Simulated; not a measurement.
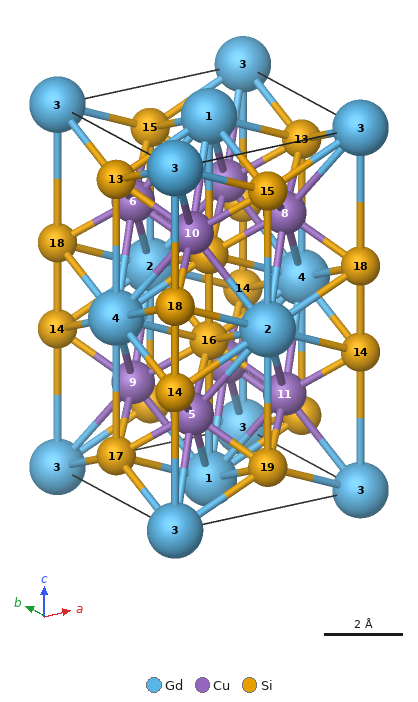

The structure as given in the input (ball-and-stick view of the cell of the calculation, seen at an oblique angle; atoms are numbered from 1 in the order of the input).

**Run report: GdCu2Si2, single-point calculation (part 1 of 2)**

- system: GdCu2Si2 (I4/mmm, 20 atoms in the cell)
- method: DFT PBE, scalar-relativistic, plane waves, PAW, spin-polarised

The structure was built on a prototype by a generator; it need not be a known phase. It belongs to a series of runs on one base structure; here: the perfect crystal in a cell of 20 atoms. Figures and captions count atoms from 1; the log counts them from 0 in places.

Log:
```
Gd: projections on atomic orbitals take those of the free atom [Kr 4d10] 4f7 5s2 5p6 5d1 6s2, of charge +0.00 (hamiltonian.pseudopotentials.projection_atoms); the dataset's partial waves leave at most 2.5e-4 of an orbital's norm unspanned inside its sphere
Engine: dft, aarch64-unknown-linux-gnu
Pseudopotentials: kind: paw
Pseudopotential: Gd, paw, valence charge 18, recommended cutoff 420 eV (normal), Gd.paw
Pseudopotential: Cu, paw, valence charge 19, recommended cutoff 420 eV (normal), Cu.paw
Pseudopotential: Si, paw, valence charge 4, recommended cutoff 420 eV (normal), Si.paw
Functional definition: PBE
  parameter kappa = 0.804
  parameter beta = 0.06672455060314922
  exchange = pbe_x(kappa = kappa, mu = beta*pi^2/3)
  correlation = pbe_c(beta = beta)
Crystal: 20 atoms, lattice volume = 320.962 Å³
Basis set: ecut = 420 eV, 6269 PW (Γ), exchange–correlation on 80×80×144 points (8 copies of the dense FFT grid, shifted against one another)
Bands: 172, of which v1, the nominal top of the filled ones, is band 128 counted from 1 (127 counted from 0)
Symmetry: 64 space group operations
Space group: I4/mmm (ITA 139), of the structure as read, at distance tolerance 6.8e-5 Å
Magnetic group: BNS 139.531 (UNI 1191), of the structure as read, at distance tolerance 6.8e-5 Å
k-points: 3 of 32
Non-local potential: Gd, projectors of the file, l = 0: 3, l = 1: 2, l = 2: 2, l = 3: 3
Non-local potential: Cu, projectors of the file, l = 0: 3, l = 1: 2, l = 2: 3, l = 3: 1
Non-local potential: Si, projectors of the file, l = 0: 2, l = 1: 2, l = 2: 2
PAW form: soft (Blöchl's): semilocal exchange-correlation on the pseudo side does not see the compensation charge
PAW one-centre angular grid: Gd, 590 points (default); XC on 64 Gauss nodes
PAW one-centre angular grid: Cu, 590 points (default); XC on 64 Gauss nodes
PAW one-centre angular grid: Si, 110 points (default); XC on 64 Gauss nodes
Initial density: superposition of atomic densities (chi_scale 0.1, normalization cell, long waves kept (reshape's long-wave potential 0.00 eV rms))
Starting moments: Σ|m| = 30.6 μB on 4 of 20 sites
Initial wavefunctions: pseudopotential atomic-orbital guess
Functional: x = pbe(κ = 0.804, μ = 0.2195149727645171), c = pbe(β = 0.06672455060314922)
SCF iter   1: F=—  HF=-95564.649325 eV  |F-HF|=—  |Δ(HF+E_count)|=         —  Δρ=7.33e-1 (↑5.27e-1 ↓7.33e-1)  dr2=5.17e3  dr2_m=1.19e2  M=4.601 μB ∫|m|=5.305 μB  β_m=0.02  ethr=3.10e-3  ⟨swp⟩=5.5  Hψ=3821  notcnv=0  defer=10
Mixer restart at iter 1: flushing history
preconditioner: auto → Kerker (q_TF=auto, 2.627 Å⁻¹)  [metal: Δε(μ)=0.023 eV  Ē_g=8.627 eV  σ=0.050 eV  W_gap=0.25  n_scr=108 (ndim 8)  ℏωp=28.1 eV  f_vac=0.000  D(μ)=27.29/eV (n_scr^D=312)]
spin=Collinear: Kerker preconditioning applied to the charge; magnetization (m = ρ↑ − ρ↓) channel mixes plain (no charge-response kernel on spin).
SCF iter   2: F=—  HF=-95466.898114 eV  |F-HF|=—  |Δ(HF+E_count)|=    9.78e1  Δρ=3.79e-1 (↑3.43e-1 ↓3.79e-1)  dr2=1.71e3  dr2_m=1.49e1  M=15.346 μB ∫|m|=16.000 μB  β_m=0.05  ethr=3.10e-3  ⟨swp⟩=3.2  Hψ=1925  notcnv=0  defer=158
Mixer restart at iter 2: flushing history
SCF iter   3: F=—  HF=-95439.723470 eV  |F-HF|=—  |Δ(HF+E_count)|=    2.72e1  Δρ=2.11e-1 (↑1.48e-1 ↓2.11e-1)  dr2=1.32e2  dr2_m=6.55e1  M=28.880 μB ∫|m|=30.179 μB  β_m=0.14  ethr=3.10e-3  ⟨swp⟩=3.8  Hψ=2120  notcnv=0  defer=153
Mixer restart at iter 3: flushing history
SCF iter   4: F=—  HF=-95434.966478 eV  |F-HF|=—  |Δ(HF+E_count)|=    4.76e0  Δρ=1.84e-1 (↑1.26e-1 ↓1.84e-1)  dr2=9.43e1  dr2_m=5.14e1  M=28.504 μB ∫|m|=30.071 μB  β_m=0.23  ethr=3.10e-3  ⟨swp⟩=3.0  Hψ=1338  notcnv=0  defer=137
Mixer restart at iter 4: flushing history
SCF iter   5: F=—  HF=-95429.327291 eV  |F-HF|=—  |Δ(HF+E_count)|=    5.64e0  Δρ=1.47e-1 (↑9.64e-2 ↓1.47e-1)  dr2=5.68e1  dr2_m=3.33e1  M=28.133 μB ∫|m|=29.872 μB  β_m=0.39  ethr=3.10e-3  ⟨swp⟩=3.0  Hψ=1420  notcnv=0  defer=141
Mixer restart at iter 5: flushing history
SCF iter   6: F=—  HF=-95423.202330 eV  |F-HF|=—  |Δ(HF+E_count)|=    6.12e0  Δρ=9.74e-2 (↑6.02e-2 ↓9.74e-2)  dr2=2.82e1  dr2_m=1.42e1  M=27.650 μB ∫|m|=29.437 μB  β_m=0.76  ethr=3.10e-3  ⟨swp⟩=2.8  Hψ=1834  notcnv=0  defer=141
Mixer restart at iter 6: flushing history
SCF iter   7: F=—  HF=-95418.077006 eV  |F-HF|=—  |Δ(HF+E_count)|=    5.13e0  Δρ=3.52e-2 (↑2.08e-2 ↓3.52e-2)  dr2=1.14e1  dr2_m=1.07e0  M=27.476 μB ∫|m|=28.506 μB  β_m=0.30  ethr=3.10e-3  ⟨swp⟩=3.0  Hψ=1830  notcnv=0  defer=146
Mixer restart at iter 7: flushing history
spin-set hold released at iteration 7 (site moments contracting): the magnetisation degrees of freedom join the quasi-Newton model from the next iteration; the mixer history was flushed
SCF iter   8: F=—  HF=-95423.219608 eV  |F-HF|=—  |Δ(HF+E_count)|=    5.14e0  Δρ=2.58e-2 (↑1.51e-2 ↓2.58e-2)  dr2=5.69e0  dr2_m=6.57e-1  M=27.499 μB ∫|m|=28.577 μB  β_m=0.65  ethr=3.10e-3  ⟨swp⟩=2.0  Hψ=1387  notcnv=0  defer=155
SCF iter   9: F=—  HF=-95428.831316 eV  |F-HF|=—  |Δ(HF+E_count)|=    5.61e0  Δρ=7.75e-3 (↑5.65e-3 ↓7.75e-3)  dr2=5.00e-1  dr2_m=7.26e-3  M=27.612 μB ∫|m|=28.783 μB  β_m=0.82  ethr=2.22e-3  ⟨swp⟩=3.3  Hψ=1840  notcnv=0  defer=149
SCF iter  10: F=—  HF=-95429.030666 eV  |F-HF|=—  |Δ(HF+E_count)|=   1.99e-1  Δρ=1.22e-2 (↑8.93e-3 ↓1.22e-2)  dr2=9.57e-1  dr2_m=2.63e-2  M=27.348 μB ∫|m|=28.351 μB  β_m=0.82  ethr=1.95e-4  ⟨swp⟩=3.5  Hψ=2008  notcnv=0  defer=145
SCF iter  11: F=—  HF=-95428.728006 eV  |F-HF|=—  |Δ(HF+E_count)|=   3.03e-1  Δρ=2.90e-3 (↑2.59e-3 ↓2.90e-3)  dr2=6.13e-2  dr2_m=3.04e-3  M=27.521 μB ∫|m|=28.701 μB  β_m=0.73  ethr=1.95e-4  ⟨swp⟩=3.2  Hψ=1795  notcnv=0  defer=151
SCF iter  12: F=—  HF=-95428.725437 eV  |F-HF|=—  |Δ(HF+E_count)|=   2.57e-3  Δρ=1.53e-3 (↑1.02e-3 ↓1.53e-3)  dr2=1.96e-2  dr2_m=6.32e-4  M=27.519 μB ∫|m|=28.697 μB  β_m=0.60  ethr=2.39e-5  ⟨swp⟩=2.2  Hψ=1619  notcnv=0  defer=151
SCF iter  13: F=—  HF=-95428.720789 eV  |F-HF|=—  |Δ(HF+E_count)|=   4.65e-3  Δρ=9.74e-4 (↑9.69e-4 ↓9.74e-4)  dr2=1.01e-2  dr2_m=1.46e-5  M=27.509 μB ∫|m|=28.662 μB  β_m=0.75  ethr=7.68e-6  ⟨swp⟩=2.5  Hψ=1544  notcnv=0  defer=151
SCF iter  14: F=—  HF=-95428.720843 eV  |F-HF|=—  |Δ(HF+E_count)|=   5.33e-5  Δρ=4.04e-4 (↑4.04e-4 ↓3.76e-4)  dr2=2.10e-3  dr2_m=2.53e-6  M=27.509 μB ∫|m|=28.662 μB  β_m=0.76  ethr=3.94e-6  ⟨swp⟩=1.7  Hψ=885  notcnv=0  defer=151
SCF iter  15: F=—  HF=-95428.720462 eV  |F-HF|=—  |Δ(HF+E_count)|=   3.80e-4  Δρ=1.17e-4 (↑6.96e-5 ↓1.17e-4)  dr2=1.38e-4  dr2_m=2.78e-6  M=27.509 μB ∫|m|=28.663 μB  β_m=0.81  ethr=8.20e-7  ⟨swp⟩=2.0  Hψ=1282  notcnv=0  defer=151
SCF iter  16: F=—  HF=-95428.720482 eV  |F-HF|=—  |Δ(HF+E_count)|=   2.00e-5  Δρ=1.98e-5 (↑1.98e-5 ↓1.65e-5)  dr2=4.49e-6  dr2_m=8.02e-8  M=27.510 μB ∫|m|=28.668 μB  β_m=0.90  ethr=5.37e-8  ⟨swp⟩=2.0  Hψ=1447  notcnv=0  defer=151
SCF iter  17: F=—  HF=-95428.720414 eV  |F-HF|=—  |Δ(HF+E_count)|=   6.86e-5  Δρ=9.07e-6 (↑7.48e-6 ↓9.07e-6)  dr2=7.47e-7  dr2_m=7.28e-9  M=27.510 μB ∫|m|=28.669 μB  β_m=0.94  ethr=1.76e-9  ⟨swp⟩=2.0  Hψ=1570  notcnv=0  defer=151
SCF iter  18: F=-95428.720414 eV  HF=-95428.720414 eV  |F-HF|=3.63e-8  |Δ(HF+E_count)|=   2.52e-8  Δρ=2.18e-6 (↑1.88e-6 ↓2.18e-6)  dr2=4.70e-8  dr2_m=1.02e-9  M=27.510 μB ∫|m|=28.669 μB  ethr=3.91e-11  ⟨swp⟩=11.0  Hψ=5390  notcnv=0
SCF 1 converged in 18 iterations: F = -95428.720414 eV  dr2 = 4.70e-8
  greatest PAW one-centre occupation: 1.000 electrons in one spin orbital (limit 2), on the Cu atom at site 11 (counted from 0), in its partial waves of l = 0
```

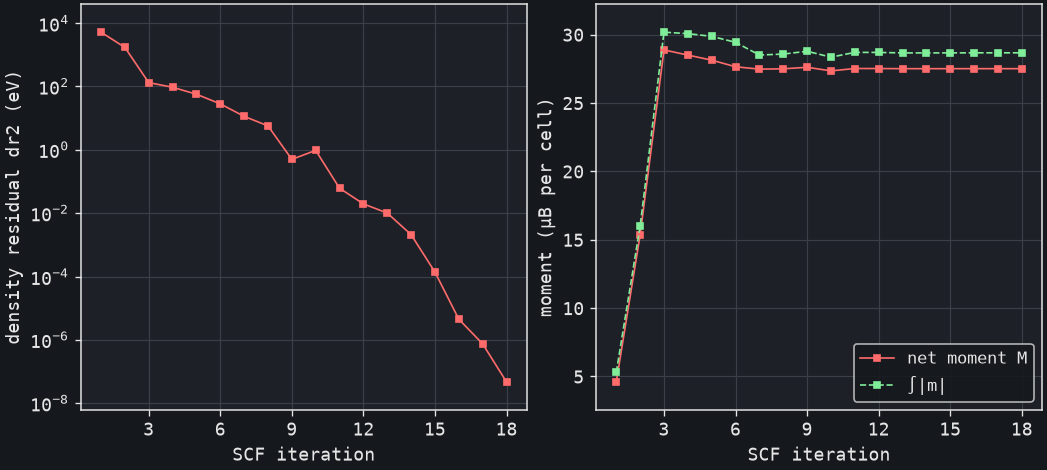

Convergence of the self-consistent field: density residual dr2 and magnetic moment against the SCF iteration. The residual falls almost steadily, with no more than small rises. The net moment goes from 4.6 to 27.5 μB per cell.

```
SCF converged after 18 iterations
Magnetization: 27.5102 μB (141.7551 up, 114.2449 down)
Absolute magnetization: 28.6767 μB (∫|ρ↑−ρ↓|, with the PAW one-centre terms)
Spin contamination: 0.4686 ħ² per cell (⟨S²⟩ above its minimum at these occupations)
Per-site moments (μB) at R_I (Å): [(6.940980946488967, 1.2681398155852144), (6.940980946488967, 1.2681398155852144), (6.940980946488967, 1.2681398155852144), (6.940980946488967, 1.2681398155852144), (-0.020945353958794686, 0.9880405487159135), (-0.020945353958794814, 0.9880405487159133), (-0.020945353958794682, 0.9880405487159135), (-0.02094535395879481, 0.9880405487159133), (-0.020945353958794686, 0.9880405487159135), (-0.020945353958794818, 0.9880405487159133), (-0.020945353958794682, 0.9880405487159135), (-0.020945353958794814, 0.9880405487159133), (-0.02686123132088986, 0.9762262143042082), (-0.026861231320892468, 0.9762262143042078), (-0.026861231320889835, 0.9762262143042082), (-0.02686123132089256, 0.9762262143042078), (-0.02686123132089212, 0.9762262143042082), (-0.02686123132089359, 0.9762262143042078), (-0.02686123132089201, 0.9762262143042082), (-0.026861231320893447, 0.9762262143042078)]
Free energy (F): -95428.720414 eV
Harris-Foulkes:  -95428.720414 eV  (|F-HF|=3.63e-8)
Internal energy: -95428.710334 eV  (E = F + TS)
E sigma→0 (E₀):  -95428.715374 eV
Entropy (-TS):   -0.010080 eV (-0.504 meV/atom)
Fermi energy:    13.797098 eV
--- Per-component energies (eV) ---
  E_band       = -3177.145973
  E_kinetic    = 4346.513946
  E_local      = -50213.460079  (includes V_loc(G=0)·N_el)
  E_nonlocal   = 4448.395643
  E_hartree    = 22288.401413
  E_xc         = -2106.928971
  E_vxc        = -2331.961481  (∫ρ·V_xc dr)
  E_paw        = -43177.191209  (= ΣΔE_a)
  E_vpaw       = -4003.391056  (= ΣTr[D̂ρ^β])
  E_aug_tail   = 0.002580  (compensation charges beyond the density's cutoff)
  E_ewald      = -31014.443657
  E_smearing   = -0.010080  (= −TS)
  E_closure    = -0.000000  (closes the sum)
  Σ components = -95428.720414   (vs F -95428.720414, Δ=0.00e0)
--- Forces (eV/Å), atoms counted from 1 ---
  atom   1  Gd    -0.00000000     0.00000000    -0.00000000
  atom   2  Gd    -0.00000000     0.00000000     0.00000000
  atom   3  Gd    -0.00000000     0.00000000     0.00000000
  atom   4  Gd    -0.00000000     0.00000000     0.00000000
  atom   5  Cu    -0.00000000     0.00000000    -0.00000000
  atom   6  Cu    -0.00000000    -0.00000000     0.00000000
  atom   7  Cu    -0.00000000    -0.00000000     0.00000000
  atom   8  Cu    -0.00000000    -0.00000000     0.00000000
  atom   9  Cu    -0.00000000    -0.00000000    -0.00000000
  atom  10  Cu    -0.00000000    -0.00000000     0.00000000
  atom  11  Cu    -0.00000000     0.00000000    -0.00000000
  atom  12  Cu    -0.00000000     0.00000000    -0.00000000
  atom  13  Si     0.00000000    -0.00000000    -0.00932157
  atom  14  Si     0.00000000    -0.00000000    -0.00932157
  atom  15  Si    -0.00000000     0.00000000    -0.00932157
  atom  16  Si    -0.00000000     0.00000000    -0.00932157
  atom  17  Si    -0.00000000    -0.00000000     0.00932157
  atom  18  Si    -0.00000000    -0.00000000     0.00932157
  atom  19  Si     0.00000000     0.00000000     0.00932157
  atom  20  Si     0.00000000    -0.00000000     0.00932157
  max |Σ_I F_I| component: 2.73e-17 eV/Å
--- Stress (GPa, compression-positive) ---
       -0.101184       0.000000      -0.000000
       -0.000000      -0.101184       0.000000
       -0.000000       0.000000       0.362880
  P = ⅓ Tr σ = 0.0535 GPa (0.535 kbar)
--- Band table (eV; the first three rows and the last of 6) ---
  k-point 0 ↑: bands = ["-99.5505", "-99.5505", "-99.5497", "-99.5497", "-99.5496", "-99.5496", "-99.5488", "-99.5488", "-56.9198", "-56.9198", "-56.9186", "-56.9186", "-56.9186", "-56.9186", "-56.9175", "-56.9175", "-56.9134", "-56.9134", "-56.9134", "-56.9134", "-56.9121", "-56.9121", "-56.9121", "-56.9121", "-56.8987", "-56.8987", "-56.8987", "-56.8987", "-56.8976", "-56.8976", "-56.8976", "-56.8976", "-30.9809", "-30.9808", "-30.9716", "-30.9716", "-8.5219", "-8.5219", "-8.4933", "-8.4933",
      "-8.4787", "-8.4672", "-8.4359", "-8.4359", "-8.4032", "-8.4031", "-8.3738", "-8.3736", "2.9395", "3.6489", "4.5079", "4.5079", "4.9140", "6.3795", "6.5266", "6.5266", "8.1344", "8.1815", "8.1815", "8.3636", "8.3636", "8.6803", "9.2281", "9.2798", "9.3219", "9.3382", "9.4087", "9.4338", "9.4349", "9.4603", "9.4737", "9.4738", "9.4747", "9.4752", "9.4752", "9.4794", "9.4794", "9.4824", "9.4845", "9.4878",
      "9.4878", "9.5056", "9.5056", "9.5147", "9.5147", "9.5163", "9.5300", "9.5348", "9.5348", "9.5693", "9.5693", "9.5802", "9.6061", "9.6585", "9.7094", "9.7452", "9.8185", "9.8185", "9.8867", "9.8867", "9.9714", "10.0159", "10.0159", "10.0200", "10.0448", "10.0448", "10.0631", "10.1360", "10.1360", "10.1828", "10.1828", "10.2474", "10.3055", "10.3545", "10.4292", "10.4473", "10.4473", "10.4686", "10.5208", "10.5208",
      "10.5710", "10.5710", "10.7074", "10.7080", "10.9630", "10.9999", "11.0900", "11.4065", "11.4260", "11.4260", "11.4945", "11.6872", "11.6872", "11.9115", "11.9115", "11.9429", "11.9429", "12.2819", "12.3260", "12.6970", "12.7672", "13.5420", "14.2443", "14.6973", "14.9507", "15.2107", "15.4978", "15.4978", "16.0014", "16.4243", "16.5479", "16.5479", "16.5943", "17.0211", "17.0464", "17.1558", "17.7796", "17.7796", "17.8175", "17.8964",
      "17.8964", "18.1227", "18.2221", "18.2221", "18.2712", "18.3012", "18.3798", "18.5086", "18.6642", "19.0563", "19.0563", "19.2289"]
```

Time and hardware: the PBE single point behind this (20 atoms in its input) needed 8.2 s on 8 threads of Arm Neoverse V2, with a peak memory of 1.6 GiB. Command: `dft run input.yaml --threads 8 --pin off --max-ram 14336MiB --backend cpu --events-out ev --progress --plain --runs-dir out`. The host was shared with other jobs. The program was a development build.
